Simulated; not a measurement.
```yaml
crystal:
  lattice:
    - [3.93209, 0.00000, 0.00000]
    - [0.00000, 3.93209, 0.00000]
    - [0.00000, 0.00000, 11.10391]
  atoms:
    - { symbol: P, position: [0.50000, 0.00000, 0.12071] }
    - { symbol: Ga, position: [0.50000, 0.50000, 0.00000] }
    - { symbol: P, position: [0.00000, 0.50000, 0.87929] }
    - { symbol: Ga, position: [0.00000, 0.00000, 0.75873] }
    - { symbol: As, position: [0.50000, 0.00000, 0.62927] }
    - { symbol: Ga, position: [0.50000, 0.50000, 0.50000] }
    - { symbol: As, position: [0.00000, 0.50000, 0.37073] }
    - { symbol: Ga, position: [0.00000, 0.00000, 0.24127] }
```

Space group P-4m2; started from the ordered alloy on zincblende lattice prototype, which need not be the ambient phase.

Method: DFT, r2SCAN, plane waves, PAW.

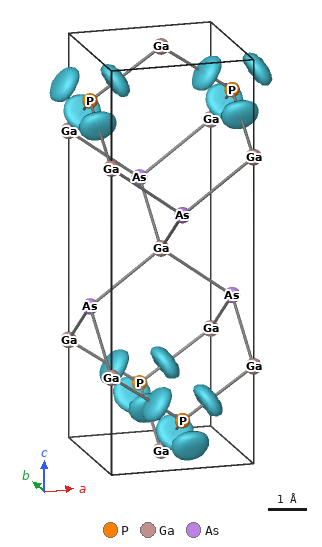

Ga$_{2}$AsP. Isosurface of the electron localisation function at 0.85 (cyan), seen slightly off an axis. Core shells and regions of very low density are left out. Sticks mark near contacts.

In a PAW calculation such maps are meaningful between the atoms, not at the nuclei.

### Where are the electrons localised?

The ELF exceeds this value in eight lobes of the valence shell of P pointing towards Ga (polar bonds), counted in one cell of 8 atoms. Any copies at cell faces, edges or corners count once.

Values along some short contacts:
Ga–P (2.38 Å): the ELF peaks at about 0.90 in the valence shell of P, 0.9 Å from its nucleus, and is about 0.80 at the midpoint. Ga–As (2.43 Å): the ELF peaks at about 0.80 between the atoms, as expected for a shared electron pair.

Run time: the r2SCAN single point behind this (8 atoms in its input) took 12 s of wall time on 4 threads of Arm Neoverse V2, with a peak memory of 0.88 GiB. Command: `dft run input.yaml --threads 4 --pin off --max-ram 6451MiB --backend cpu --events-out ev --progress --plain --runs-dir out`. The host was shared with other jobs. The program was a development build.
